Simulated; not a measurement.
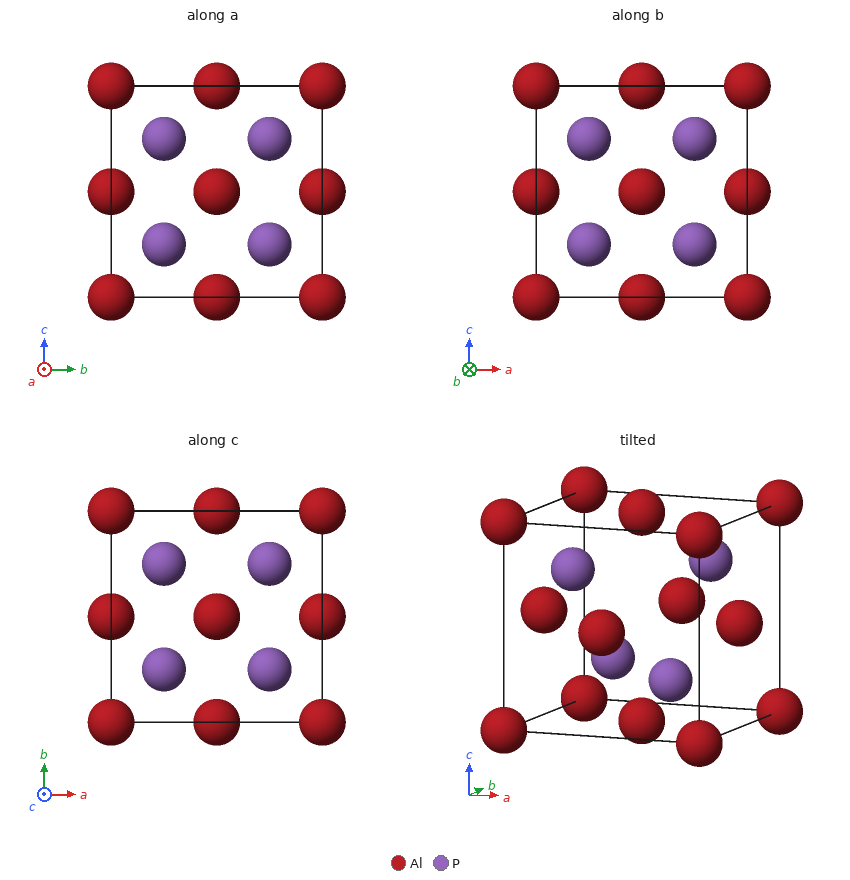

The crystal in a spheres-only representation, seen along the a axis, along the b axis, along the c axis and slightly off an axis. The outline marks the conventional unit cell.

Lattice parameters: a = 5.4785 Å, b = 5.4785 Å, c = 5.4785 Å, α = 90.000°, β = 90.000°, γ = 90.000°.

### Record the structure as a CIF in P1 with every atom of the cell.

```cif
data_structure
_symmetry_space_group_name_H-M 'P 1'
_symmetry_Int_Tables_number 1
_cell_length_a 5.4785
_cell_length_b 5.4785
_cell_length_c 5.4785
_cell_angle_alpha 90.000
_cell_angle_beta 90.000
_cell_angle_gamma 90.000
_cell_volume 164.43
loop_
_atom_site_label
_atom_site_type_symbol
_atom_site_fract_x
_atom_site_fract_y
_atom_site_fract_z
_atom_site_occupancy
Al1 Al 0.0000 0.0000 0.0000 1
P1 P 0.2500 0.2500 0.7500 1
Al2 Al 0.0000 0.5000 0.5000 1
P2 P 0.2500 0.7500 0.2500 1
Al3 Al 0.5000 0.0000 0.5000 1
P3 P 0.7500 0.2500 0.2500 1
Al4 Al 0.5000 0.5000 0.0000 1
P4 P 0.7500 0.7500 0.7500 1
```

Starting structure: a structure type filled with these elements by a generator (whether the compound takes this form wasn't checked). Earlier steps of the study may have refined or changed the cell and positions. It was the input of a calculation with the program.

Time and hardware: the PBE single point behind this (2 atoms in its input) took 1.9 s (wall time) on 2 threads of Arm Neoverse N1, with a peak memory of 0.28 GiB. Launch command: `dft run input.yaml --threads 2 --pin off --max-ram 2211MiB --backend cpu --events-out ev --progress --plain --runs-dir out`. The host was shared, so the time is rough. The program was a development build.
